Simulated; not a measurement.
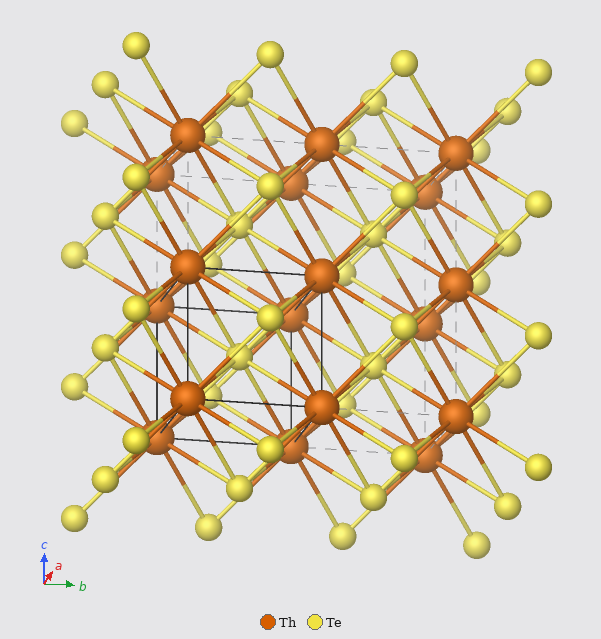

The figure gives a ball-and-stick picture of the atoms, viewed from a general direction. 1×2×2 cells are drawn; the solid outline is the conventional unit cell. Some atoms of the next cells are drawn as well.

ThTe, space group Pm-3m (No. 221), a = 3.83 Å, b = 3.83 Å, c = 3.83 Å, α = 90.00°, β = 90.00°, γ = 90.00°.

All computed values are from DFT PBEsol, spin-orbit coupling, plane waves, PAW. Settings: wavefunction cutoff 420 eV, a 6×6×6 mesh of k-points, Gaussian smearing of 0.05 eV, no moments seeded, so the run stays non-magnetic, spinor wavefunctions.

**Predict the gap.**

No gap: in this calculation bands cross the Fermi level.

**What pressure does the calculation give for this cell?**

The computed pressure is -2.3 GPa (stretched: it would shrink).

Starting structure: a structure type known for this compound. Earlier steps of the study may have refined or changed the cell and positions. A calculation with the program used it as input.

The PBEsol single point with spin-orbit coupling behind this (2 atoms in its input) took 27 s on 4 threads of Arm Neoverse V2, with a peak memory of 0.82 GiB. The host was shared with other jobs. The program was a development build.
